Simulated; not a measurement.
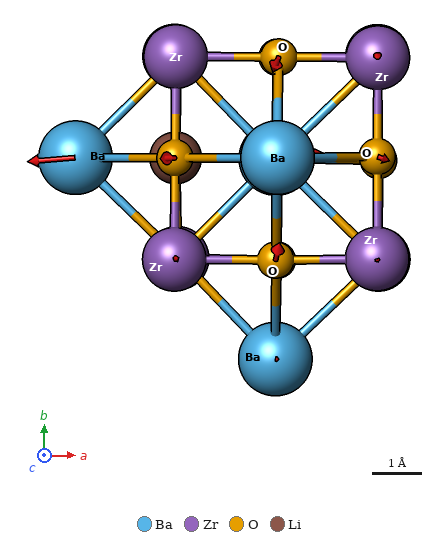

This is a relaxation of a defect cell of composition Ba₈Zr₈O₂₄Li (cell charge +1). The starting structure is drawn; red arrows show the displacements, magnified 3 times.

The picture is a ball-and-stick view of the atoms within 4.2 Å of the atom that moves most (axes of the cell of the calculation (origin shifted)), seen along the c axis.

The atoms of the start lie slightly off their symmetric places, so part of the fall in energy undoes that.

Theory: DFT, PBEsol, PAW, plane waves.

The input:
```yaml
crystal:
  lattice:
    - [8.361961, 0.000000, 0.000000]
    - [0.000000, 8.361961, 0.000000]
    - [0.000000, 0.000000, 8.361961]
  atoms:
    - { symbol: Ba, position: [0.999530, 0.004761, 0.004478] }
    - { symbol: Ba, position: [0.001510, 0.999488, 0.501780] }
    - { symbol: Ba, position: [0.998596, 0.502355, 0.002605] }
    - { symbol: Ba, position: [0.000488, 0.501080, 0.500193] }
    - { symbol: Ba, position: [0.501083, 0.001567, 0.999440] }
    - { symbol: Ba, position: [0.496245, 0.001466, 0.499697] }
    - { symbol: Ba, position: [0.501887, 0.501330, 0.003017] }
    - { symbol: Ba, position: [0.497471, 0.498919, 0.502103] }
    - { symbol: Zr, position: [0.252491, 0.251473, 0.251052] }
    - { symbol: Zr, position: [0.245410, 0.248680, 0.752842] }
    - { symbol: Zr, position: [0.246192, 0.753140, 0.247671] }
    - { symbol: Zr, position: [0.248957, 0.751791, 0.749469] }
    - { symbol: Zr, position: [0.751531, 0.248660, 0.251306] }
    - { symbol: Zr, position: [0.748643, 0.249703, 0.753087] }
    - { symbol: Zr, position: [0.749546, 0.752407, 0.249494] }
    - { symbol: Zr, position: [0.750533, 0.749059, 0.748562] }
    - { symbol: O, position: [0.251471, 0.247807, 0.004793] }
    - { symbol: O, position: [0.254238, 0.255072, 0.500104] }
    - { symbol: O, position: [0.247336, 0.753477, 0.998097] }
    - { symbol: O, position: [0.253495, 0.750993, 0.499214] }
    - { symbol: O, position: [0.751705, 0.246189, 0.999284] }
    - { symbol: O, position: [0.754394, 0.246996, 0.504047] }
    - { symbol: O, position: [0.750707, 0.751680, 0.000022] }
    - { symbol: O, position: [0.753009, 0.745187, 0.495583] }
    - { symbol: O, position: [0.000928, 0.249718, 0.250823] }
    - { symbol: O, position: [0.999136, 0.250044, 0.751034] }
    - { symbol: O, position: [0.998626, 0.752643, 0.252295] }
    - { symbol: O, position: [0.998590, 0.751862, 0.750790] }
    - { symbol: O, position: [0.501165, 0.246806, 0.252149] }
    - { symbol: O, position: [0.496964, 0.246944, 0.749279] }
    - { symbol: O, position: [0.500623, 0.750400, 0.249560] }
    - { symbol: O, position: [0.504948, 0.750769, 0.748612] }
    - { symbol: O, position: [0.246810, 0.994905, 0.250018] }
    - { symbol: O, position: [0.250891, 0.999809, 0.747309] }
    - { symbol: O, position: [0.249947, 0.500466, 0.250406] }
    - { symbol: O, position: [0.247136, 0.500682, 0.753060] }
    - { symbol: O, position: [0.741906, 0.002854, 0.247353] }
    - { symbol: O, position: [0.745155, 0.995653, 0.752219] }
    - { symbol: O, position: [0.752406, 0.494308, 0.252521] }
    - { symbol: O, position: [0.748856, 0.503893, 0.748663] }
    - { symbol: Li, position: [0.248824, 0.500537, 0.498030] }
  symmetry: { detect: false }
kpoints:
  mp_grid: { grid: [1, 1, 1], shift: [0.25, 0.25, 0.25] }
hamiltonian:
  xc: pbesol
total_charge: 1
scf:
  occupations: { method: fermi_dirac, width: 0.01 }
relax:
  f_tol: 0.03
  max_steps: 80
  escape_saddle: false
  adjacent_minimum: "off"
output:
  forces: true
  eigenvalues: true
  populations: true
  charged_corrections: { epsilon: 40 }
```

Command:
```bash
dft run in.yaml --threads 8 --pin off --max-ram 118750MiB --runs-dir r --events-out ev --progress --plain --backend cuda --devices 0, --max-vram 170GiB
```

Which element moves most?

Barium: up to 0.36 Å, against 0.21 Å for oxygen.

What did the optimiser do to the structure, and how much energy did it gain?

After 5 geometry steps the energy has fallen by 2.222 eV per cell of the calculation. The largest force component goes from 5.3 to 0.011 eV/Å. The atom that moves furthest is Ba8 (0.36 Å along +a). Largest moves by element: Ba 0.36 Å, O 0.21 Å, Zr 0.06 Å, Li 0.02 Å. The cell stays as it was. Near-neighbour distances that change, for instance: Ba4–Ba8 4.206 → 3.512 Å, Ba4–Li41 2.077 → 2.426 Å, Ba8–O22 3.009 → 2.678 Å, Ba8–O39 2.984 → 2.676 Å. Bond angles that change, for instance: O18–Li41–O20 177.5° → 179.9°.

Limits of the set-up: the periodic images lie only 8.4 Å apart, so the values are limited by the cell's size; the cell is charged, on a uniform background, and energies carry no finite-size correction.

The PBEsol relaxation behind this (41 atoms in its input) needed 3.7 s of wall time on one NVIDIA GB200 GPU, with 8 threads of Arm Neoverse V2. The host was shared, so the time is rough. The program was a development build.
